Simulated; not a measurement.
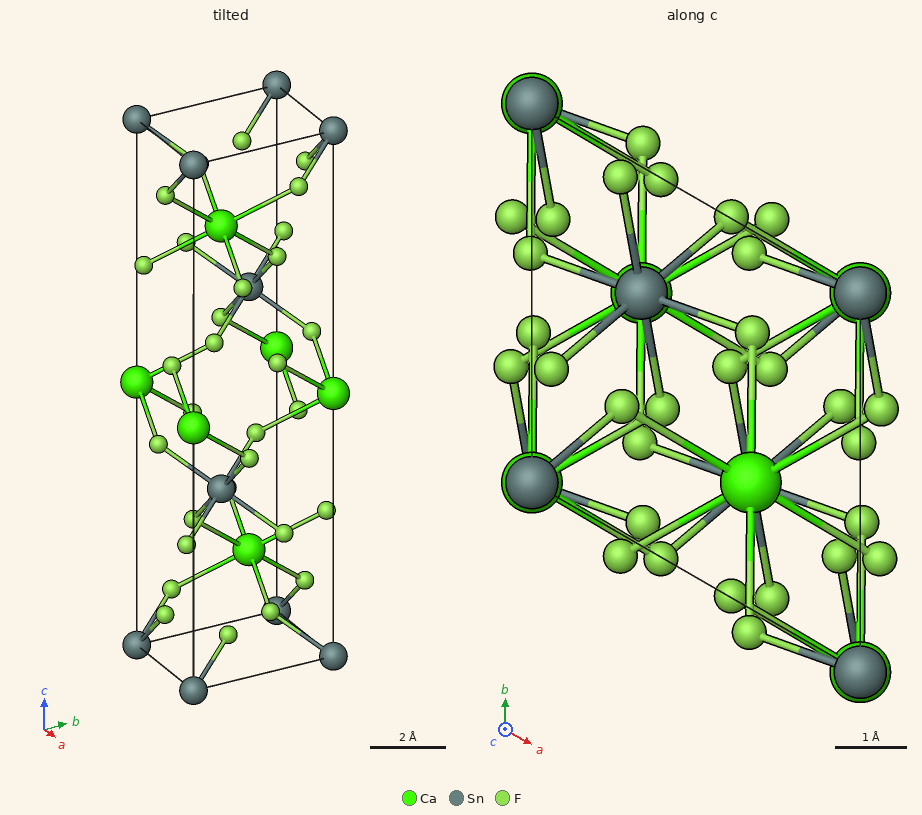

This ball-and-stick model is shown slightly off an axis and along the c axis. Atoms at the boundary of the conventional unit cell (the box) are drawn once for each face, edge or corner they touch. Cell: a = 5.40 Å, b = 5.40 Å, c = 14.43 Å, α = 90.00°, β = 90.00°, γ = 120.00°.

Shown is a generated cell, made by putting these elements into a known structure type (the compound may or may not exist in this form), as it stood before any relaxation. An electronic-structure calculation with the program was run on it.

Question: Explain the picture.

Answer: It has the composition CaSnF₆. It belongs to space group R-3 (No. 148) and has a rhombohedral (trigonal R) lattice. Cell content 3 Ca, 3 Sn, 18 F; Z = 3. Ca is surrounded by six F in a distorted octahedral arrangement at about 2.5 Å. Sn bonds to six F in an octahedral arrangement at about 2.1 Å. Each F has one Ca and one Sn in a bent arrangement (about 2.5 Å to Ca, 2.1 Å to Sn). With all bonds counted the structure is a three-dimensional framework. Leaving out the bonds to Ca, what remains is separate SnF6 groups.

The numbers come from DFT, PAW plane waves, PBE, using E_cut = 420 eV, k-points about 0.27 Å⁻¹ apart, Gaussian smearing of 0.05 eV, no spin polarisation.

Question: Classify it as metallic or gapped, with the value.

Answer: An insulator at this level, with a gap of 4.27 eV on the k-mesh.

Question: List the Bader charges.

Answer: Ca +1.73 e; Sn +2.62 e; F -0.72 e.

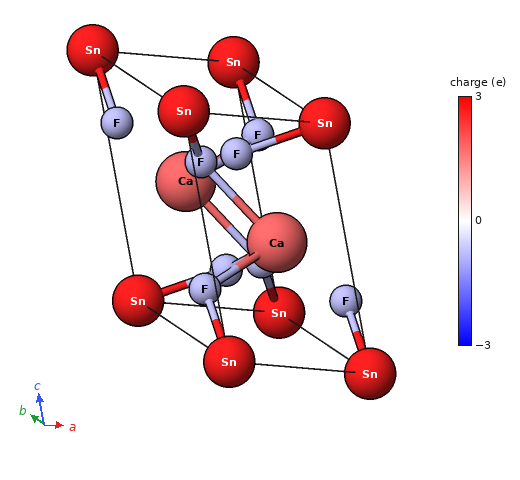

The atoms coloured by those charges. The run's cell of 8 atoms is drawn, so axes and origin can differ from the first picture.

Question: Is this an equilibrium geometry for the method given?

Answer: No. The largest force is 1.23 eV/Å, on F. The pressure is -6.3 GPa, so the cell would contract.

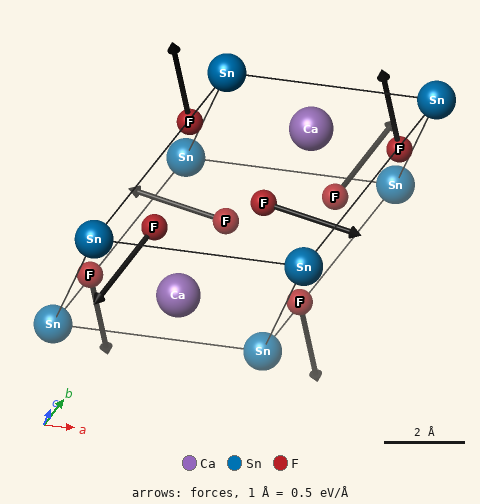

The forces as arrows. The run's cell of 8 atoms is drawn, so axes and origin can differ from the first picture.

Run time: the run behind this (8 atoms in its input) needed 67 s (wall time) on one thread (processor not recorded). The program was a development build.
